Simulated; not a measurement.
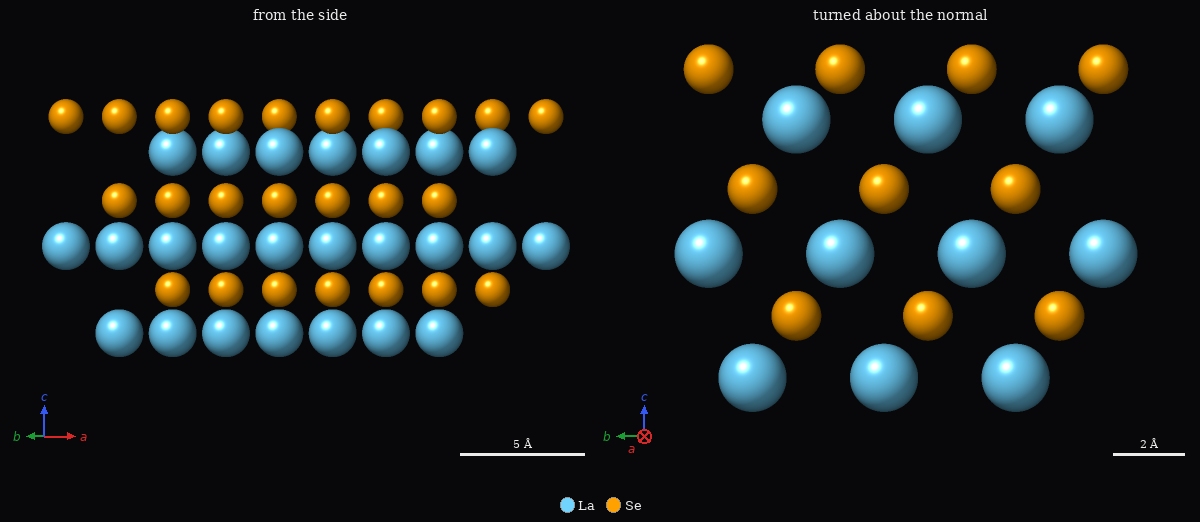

A spheres-only picture of a periodic slab, seen from the side and turned about the normal. The surface normal points up in side views; the vacuum is left out. 3×3 cells are drawn in the plane, with atoms at the edges repeated.

The cell holds 3 La, 3 Se. The slab was cut from bulk LaSe (Fm-3m).

> What do the upper and lower surfaces expose?

The top face ends in Se, the bottom face in La. The faces differ, so the slab can carry a dipole.

> Give the thickness from the bottom atom to the top atom.

About 9 Å from the lowest to the highest atom.

> Count the planes and say what each contains, starting at the top.

Six planes: Se / La / Se / La / Se / La.

> Which (hkl) is this?

(1 1 1).

Electronic-structure method: DFT PBE, scalar-relativistic, plane waves, PAW. Parameters: a 420 eV plane-wave basis, k-point mesh 9×9×1, Gaussian smearing of 0.1 eV, no spin polarisation.

> What work functions does the calculation give?

4.94 eV at the top and 3.18 eV at the bottom.

The initial geometry was a structure type filled with these elements by a generator (whether the compound takes this form wasn't checked); a slab was cut from it. The atoms were relaxed in a fixed cell with DFT PBE, scalar-relativistic, plane waves, PAW, but for three held in place.

Run time: the PBE relaxation behind this (6 atoms in its input) took 47 s of wall time on 4 threads of Arm Neoverse V1, with a peak memory of 0.92 GiB. Launch command: `dft run input.yaml --threads 4 --pin off --max-ram 10240MiB --backend cpu --events-out ev --progress --plain --runs-dir out`. The host was shared with other jobs. The program was a development build.
